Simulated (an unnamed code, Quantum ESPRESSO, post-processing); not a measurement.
# Gate doping of F-SiC-H chair, 1 layer, part 4 of 7

Aim: where the induced charge goes and how the bands change when F-SiC-H chair, 1 layer is doped by a gate.

Quantum ESPRESSO 7.5; plane-wave DFT, PBE, GBRV ultrasoft pseudopotentials; geometry by the unnamed code with PAW datasets.

So far. Step 3 (SCF with pw.x: neutral sheet, no gate): The run needed 18 iterations to bring the estimated error under 1e-07 Ry. Step 6 (Bands along a path: neutral sheet, no gate): Along this path the valence top lies at Γ and the conduction bottom at Γ.

### Step 7. SCF with pw.x: charge -0.0165 e against a gate

gate = .true. adds a charged plate at zgate that balances tot_charge; a barrier (block_1 to block_2, block_height) keeps the electrons off it, and dipfield leaves the far side free of field. Negative tot_charge adds electrons. The total energies that the log prints beside a gate are not used here.

g1.in reads:

```
&control
  prefix = 'g1'
  outdir = './out'
  pseudo_dir = './pseudo'
  calculation = 'scf'
  tprnfor = .true.
  tefield = .true.
  dipfield = .true.
  gate = .true.
/
&system
  ibrav = 0
  nat = 4
  ntyp = 4
  ecutwfc = 40
  ecutrho = 200
  occupations = 'smearing'
  smearing = 'fd'
  degauss = 0.004
  edir = 3
  emaxpos = 0.216586
  eopreg = 0.01
  eamp = 0.0
  zgate = 0.228586
  block = .true.
  block_1 = 0.149764
  block_2 = 0.307409
  block_height = 2.0
  tot_charge = -0.0165
  nbnd = 14
/
&electrons
  conv_thr = 1e-07
  mixing_beta = 0.4
  electron_maxstep = 120
  mixing_mode = 'local-TF'
  startingpot = 'file'
/
ATOMIC_SPECIES
  H   1.0080  h_pbe_v1.4.uspp.F.UPF
  C   12.0110  c_pbe_v1.2.uspp.F.UPF
  Si  28.0850  si_pbe_v1.uspp.F.UPF
  F   18.9984  f_pbe_v1.4.uspp.F.UPF
CELL_PARAMETERS angstrom
  3.12767242809598 0.00000000000000 0.00000000000000
  -1.56383621404799 2.70864377744728 0.00000000000000
  0.00000000000000 0.00000000000000 25.37333333330000
ATOMIC_POSITIONS crystal
  H   0.666666666667 0.333333333333 0.434481454119
  C   0.666666666667 0.333333333333 0.478119888269
  Si  0.333333333333 0.666666666667 0.500195505871
  F   0.333333333333 0.666666666667 0.563162163740
K_POINTS automatic
  12 12 1 0 0 0
```

Launch:

```
> cp -r out/g0.save out/g1.save
> OMP_NUM_THREADS=1 mpirun -n 2 pw.x -nk 2 -in g1.in > g1.out
```

Output:

```text
[banner, memory and clock lines left out]
Program PWSCF v.7.5 starts
[citation notice left out]

[...]
Message from routine setup:
[...]
bravais-lattice index     =            0
     lattice parameter (alat)  =       5.9104  a.u.
     unit-cell volume          =    1450.5987 (a.u.)^3
     number of atoms/cell      =            4
     number of atomic types    =            4
     number of electrons       =        16.02
     number of Kohn-Sham states=           14
     kinetic-energy cutoff     =      40.0000  Ry
     charge density cutoff     =     200.0000  Ry
     scf convergence threshold =      1.0E-07
     mixing beta               =       0.4000
     number of iterations used =            8  local-TF  mixing
     Exchange-correlation=  SLA  PW   PBX  PBC
                           (   1   4   3   4   0   0   0)

[...]
PseudoPot. # 1 for H  read from file:
     ./pseudo/h_pbe_v1.4.uspp.F.UPF
     Pseudo is Ultrasoft, Zval =  1.0
     Generated by new atomic code, or converted to UPF format
     Using radial grid of  615 points,  2 beta functions with:
                l(1) =   0
                l(2) =   0
     Q(r) pseudized with  8 coefficients,  rinner =    0.700

     PseudoPot. # 2 for C  read from file:
     ./pseudo/c_pbe_v1.2.uspp.F.UPF
     Pseudo is Ultrasoft + core correction, Zval =  4.0
     Generated by new atomic code, or converted to UPF format
     Using radial grid of  721 points,  4 beta functions with:
                l(1) =   0
                l(2) =   0
                l(3) =   1
                l(4) =   1
     Q(r) pseudized with  8 coefficients,  rinner =    1.100   1.100   1.100

     PseudoPot. # 3 for Si read from file:
     ./pseudo/si_pbe_v1.uspp.F.UPF
     Pseudo is Ultrasoft + core correction, Zval =  4.0
     Generated by new atomic code, or converted to UPF format
     Using radial grid of  899 points,  6 beta functions with:
                l(1) =   0
                l(2) =   0
                l(3) =   1
                l(4) =   1
                l(5) =   2
                l(6) =   2
     Q(r) pseudized with  8 coefficients,  rinner =    0.900   0.900   0.900
                                                       0.900   0.900

     PseudoPot. # 4 for F  read from file:
     ./pseudo/f_pbe_v1.4.uspp.F.UPF
     Pseudo is Ultrasoft, Zval =  7.0
     Generated by new atomic code, or converted to UPF format
     Using radial grid of  799 points,  4 beta functions with:
                l(1) =   0
                l(2) =   0
                l(3) =   1
                l(4) =   1
     Q(r) pseudized with  8 coefficients,  rinner =    0.950   0.950   0.950

     atomic species   valence    mass     pseudopotential
     H                 1.00     1.00800     H ( 1.00)
     C                 4.00    12.01100     C ( 1.00)
     Si                4.00    28.08500     Si( 1.00)
     F                 7.00    18.99840     F ( 1.00)

      6 Sym. Ops. (no inversion) found

                                    s                        frac. trans.

      isym =  1     identity

 cryst.   s( 1) = (     1          0          0      )
                  (     0          1          0      )
                  (     0          0          1      )

 cart.    s( 1) = (  1.0000000  0.0000000  0.0000000 )
                  (  0.0000000  1.0000000  0.0000000 )
                  (  0.0000000  0.0000000  1.0000000 )

      isym =  2     120 deg rotation - cryst. axis [0,0,1]

 cryst.   s( 2) = (     0          1          0      )
                  (    -1         -1          0      )
                  (     0          0          1      )

 cart.    s( 2) = ( -0.5000000 -0.8660254  0.0000000 )
                  (  0.8660254 -0.5000000  0.0000000 )
                  (  0.0000000  0.0000000  1.0000000 )

      isym =  3     120 deg rotation - cryst. axis [0,0,-1]

 cryst.   s( 3) = (    -1         -1          0      )
                  (     1          0          0      )
                  (     0          0          1      )

 cart.    s( 3) = ( -0.5000000  0.8660254  0.0000000 )
                  ( -0.8660254 -0.5000000  0.0000000 )
                  (  0.0000000  0.0000000  1.0000000 )

      isym =  4     inv. 180 deg rotation - cart. axis [1,0,0]

 cryst.   s( 4) = (    -1          0          0      )
                  (     1          1          0      )
                  (     0          0          1      )

 cart.    s( 4) = ( -1.0000000  0.0000000  0.0000000 )
                  (  0.0000000  1.0000000  0.0000000 )
                  (  0.0000000  0.0000000  1.0000000 )

      isym =  5     inv. 180 deg rotation - cryst. axis [0,1,0]

 cryst.   s( 5) = (     1          1          0      )
                  (     0         -1          0      )
                  (     0          0          1      )

 cart.    s( 5) = (  0.5000000  0.8660254  0.0000000 )
                  (  0.8660254 -0.5000000  0.0000000 )
                  (  0.0000000  0.0000000  1.0000000 )

      isym =  6     inv. 180 deg rotation - cryst. axis [1,1,0]

 cryst.   s( 6) = (     0         -1          0      )
                  (    -1          0          0      )
                  (     0          0          1      )

 cart.    s( 6) = (  0.5000000 -0.8660254  0.0000000 )
                  ( -0.8660254 -0.5000000  0.0000000 )
                  (  0.0000000  0.0000000  1.0000000 )

[...]
number of k points=    19  Fermi-Dirac smearing, width (Ry)=  0.0040
[...]
Dense  grid:    69161 G-vectors     FFT dimensions: (  27,  27, 216)

     Smooth grid:    49471 G-vectors     FFT dimensions: (  24,  24, 200)

[...]
[...]
------------------
[...]
negative rho (up, down):  2.082E-03 0.000E+00

[...]
Dipole               -0.4723 Ry au,         -1.2005 Debye
[...]
total energy              =     -71.90467929 Ry
     estimated scf accuracy    <       0.00004850 Ry

[...]
iteration # 10     ecut=    40.00 Ry     beta= 0.40
[...]
[...]
------------------
[...]
negative rho (up, down):  9.119E-04 0.000E+00

[...]
Dipole               -0.5065 Ry au,         -1.2873 Debye
[...]
total energy              =     -71.90464157 Ry
     estimated scf accuracy    <       0.00000113 Ry

     iteration # 11     ecut=    40.00 Ry     beta= 0.40
[...]
[...]
------------------
[...]
negative rho (up, down):  7.200E-04 0.000E+00

[...]
Dipole               -0.5077 Ry au,         -1.2904 Debye
[...]
total energy              =     -71.90464103 Ry
     estimated scf accuracy    <       0.00000053 Ry

     iteration # 12     ecut=    40.00 Ry     beta= 0.40
[...]
[...]
------------------
[...]
negative rho (up, down):  7.117E-04 0.000E+00

[...]
Dipole               -0.5079 Ry au,         -1.2909 Debye
[...]
total energy              =     -71.90464108 Ry
     estimated scf accuracy    <       0.00000011 Ry

     iteration # 13     ecut=    40.00 Ry     beta= 0.40
[...]
[...]
------------------
[...]
negative rho (up, down):  7.000E-04 0.000E+00

[...]
Dipole               -0.5080 Ry au,         -1.2912 Debye
[...]
End of self-consistent calculation

          k = 0.0000 0.0000 0.0000 (  6127 PWs)   bands (ev):

   -28.4844 -18.6230 -12.0658  -9.3509  -8.4246  -8.4246  -5.3937  -5.3937
    -1.7467  -0.0260   1.6766   2.9423   2.9423   2.9569

     occupation numbers
     1.0000   1.0000   1.0000   1.0000   1.0000   1.0000   1.0000   1.0000
     0.5683   0.0000   0.0000   0.0000   0.0000   0.0000

          k = 0.0000 0.0962 0.0000 (  6125 PWs)   bands (ev):

   -28.4721 -18.5247 -12.0210  -9.3933  -8.4718  -8.4529  -5.9123  -5.5168
    -1.6135   0.2819   1.8448   2.7369   3.1217   3.4768

     occupation numbers
     1.0000   1.0000   1.0000   1.0000   1.0000   1.0000   1.0000   1.0000
     0.1022   0.0000   0.0000   0.0000   0.0000   0.0000

[...]
the Fermi energy is    -1.7318 ev

!    total energy              =     -71.90464111 Ry
     estimated scf accuracy    <       0.00000003 Ry
     smearing contrib. (-TS)   =      -0.00015085 Ry
     internal energy E=F+TS    =     -71.90449026 Ry

     The total energy is F=E-TS. E is the sum of the following terms:
     one-electron contribution =    -629.29802189 Ry
     hartree contribution      =     318.52511000 Ry
     xc contribution           =     -18.15398313 Ry
     ewald contribution        =     258.09135695 Ry
     electric field correction =       0.00223569 Ry
     gate field correction     =      -1.07118788 Ry

     convergence has been achieved in  13 iterations

     negative rho (up, down):  7.000E-04 0.000E+00

     Forces acting on atoms (cartesian axes, Ry/au):

     atom    1 type  1   force =     0.00000000   -0.00000000   -0.00592298
     atom    2 type  2   force =     0.00000000    0.00000000    0.00560086
     atom    3 type  3   force =     0.00000000   -0.00000000   -0.00529370
     atom    4 type  4   force =     0.00000000    0.00000000    0.00561582
     The non-local contrib.  to forces
     atom    1 type  1   force =     0.00000000    0.00000000    0.16390729
     atom    2 type  2   force =     0.00000000   -0.00000000   -0.19290801
     atom    3 type  3   force =     0.00000000    0.00000000    0.04919017
     atom    4 type  4   force =     0.00000000    0.00000000   -2.15928433
     The ionic contribution  to forces
     atom    1 type  1   force =    -0.00000000    0.00000000   -5.99032425
     atom    2 type  2   force =    -0.00000000    0.00000000  -10.09761078
     atom    3 type  3   force =     0.00000000   -0.00000000   -7.54138568
     atom    4 type  4   force =     0.00000000   -0.00000000   23.62932070
     The local contribution  to forces
     atom    1 type  1   force =    -0.00000000    0.00000000    5.80769485
     atom    2 type  2   force =    -0.00000000    0.00000000   10.24678819
     atom    3 type  3   force =     0.00000000   -0.00000000    7.43719812
     atom    4 type  4   force =     0.00000000   -0.00000000  -21.54148922
     The core correction contribution to forces
     atom    1 type  1   force =     0.00000000    0.00000000    0.00000000
     atom    2 type  2   force =     0.00000000   -0.00000000    0.00058619
     atom    3 type  3   force =    -0.00000000    0.00000000    0.00218992
     atom    4 type  4   force =     0.00000000    0.00000000    0.00000000
     The Hubbard contrib.    to forces
     atom    1 type  1   force =     0.00000000    0.00000000    0.00000000
     atom    2 type  2   force =     0.00000000    0.00000000    0.00000000
     atom    3 type  3   force =     0.00000000    0.00000000    0.00000000
     atom    4 type  4   force =     0.00000000    0.00000000    0.00000000
     The SCF correction term to forces
     atom    1 type  1   force =    -0.00000000    0.00000000    0.00001423
     atom    2 type  2   force =     0.00000000    0.00000000   -0.00014625
     atom    3 type  3   force =    -0.00000001    0.00000002   -0.00016736
     atom    4 type  4   force =     0.00000000    0.00000000   -0.00036771

     Gate contribution to forces:
     atom    1 type  1   force =     0.00000000   -0.00000000    0.00403139
     atom    2 type  2   force =     0.00000000   -0.00000000    0.01373289
     atom    3 type  3   force =     0.00000000   -0.00000000    0.01252250
     atom    4 type  4   force =     0.00000000   -0.00000000    0.01587264

     Total force =     0.011226     Total SCF correction =     0.000430

[...]
```

Read from the output:

* Fermi energy: -1.732 eV

Routines nest. By routine:

```csv
routine,calls
PWSCF,1
electrons,1
c_bands,13
cegterg,130
h_psi,1123
fftw,13430
vloc_psi,1123
mix_rho,13
sum_band,13
ffts,1503
sum_band:loo,13
addusdens,13
newd,14
calbec,1293
```

The run needed 13 iterations to bring the estimated error under 1e-07 Ry.

### Step 8. Valence density

g1.rho.in reads:

```
&inputpp
  prefix = 'g1'
  outdir = './out'
  filplot = 'g1.rho.dat'
  plot_num = 0
/
```

Launch:

```
> OMP_NUM_THREADS=1 mpirun -n 2 pp.x -in g1.rho.in > g1.rho.out
```

Numbers from this step:

```
electrons by integration : 16.02 e
```

The density integrates to 16.016 electrons, as the 16.02 of the input ask.

### Step 9. Potential by pp.x

The potential should show the barrier, the kink at the plate, the step of the dipole correction and a flat far side.

g1.pot.in reads:

```
&inputpp
  prefix = 'g1'
  outdir = './out'
  filplot = 'g1.pot.dat'
  plot_num = 11
/
```

Launch:

```
> OMP_NUM_THREADS=1 mpirun -n 2 pp.x -in g1.pot.in > g1.pot.out
```

Output:

```text
[banner, memory and clock lines left out]
Program POST-PROC v.7.5 starts
[citation notice left out]

[...]
./out/g1.save/

[...]
negative rho (up, down):  7.000E-04 0.000E+00

     Adding external electric field

     Computed dipole along edir(3) :
        Dipole               -0.5080 Ry au,         -1.2912 Debye
        Dipole field         -0.0044 Ry au,

        Potential amp.        0.4178 Ry
        Total length         47.4692 bohr

     Calling punch_plot, plot_num =  11

     Adding external electric field

     Computed dipole along edir(3) :
        Dipole               -0.5080 Ry au,         -1.2912 Debye
        Dipole field         -0.0044 Ry au,

        Potential amp.        0.4178 Ry
        Total length         47.4692 bohr

     Writing data to file  g1.pot.dat
     Message from routine chdens:
     namelist plot not found or invalid, exiting
```

Electrostatic potential energy of an electron, with the sawtooth; zero at the Fermi level. Potential energy, planar mean against z:

```
z (Å)  potential energy, planar mean (eV)
    0                                5.05
    2                                5.05
    4                                26.2
    6                                26.6
    8                              0.0798
   10                               0.486
   12                               -13.7
   14                               -3.62
   16                                5.03
   18                                5.05
   20                                5.05
   22                                5.05
   24                                5.05
```

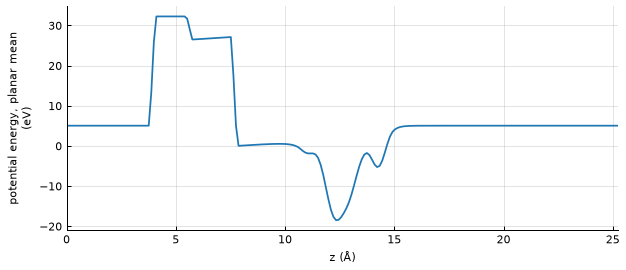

Potential energy, planar mean, plotted against z.

### Step 10. Induced charge

The planar mean oscillates, so the rows of the table below give means over windows of 2 Å about each position, cut where the curve ends. Its maxima inside the range that stand out by 2 % of the span (Å: e/Å³): 10.1: 9.5e-4, 12.0: 1.5e-4, 13.4: 6.9e-5. Its minima: 11.4: -8.3e-5, 12.6: -1.5e-4.

The planar mean by z; means over each step:

```
z (Å)  planar mean (e/Å³)
    6              4.1e-9
    8              1.8e-4
   10              7.7e-4
   12             -6.5e-6
   14              2.6e-5
   16              8.9e-7
   18              8.5e-8
```

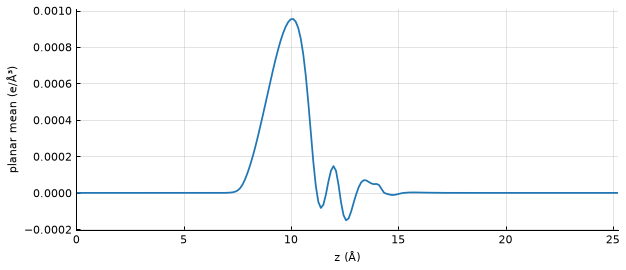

Planar mean against z.

Table of running integral, electrons below z by z:

```csv
z (Å),"running integral, electrons below z (e/Å²)"
5.0,0
7.5,2.7e-6
10.0,0.00123
12.5,0.00194
15.0,0.00195
17.5,0.00195
20.0,0.00195
22.5,0.00195
25.0,0.00195
```

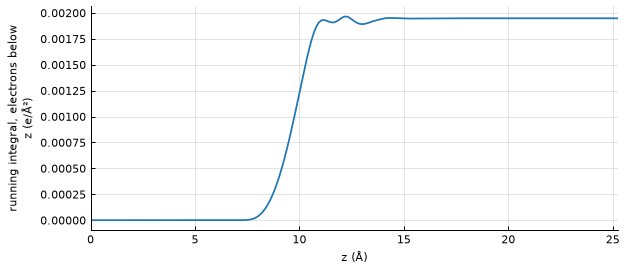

Running integral, electrons below z, plotted against z.

(Continued in part 5 of 7.)

[Logs are printed without paths, hosts, clocks, repeated set-up lines and the standing remarks that a program may print on its own settings, such as how far it seeks lower states.]

[Hosts, paths, dates, database ids (printed as entryN), source tags and the programs' standing remarks are cut or masked in the printed files.]

[Maps of the electrostatic potential energy from the unnamed code leave out the sawtooth potential of an applied field or a dipole correction, so their vacuum need not be flat; planar profiles and work functions include it.]
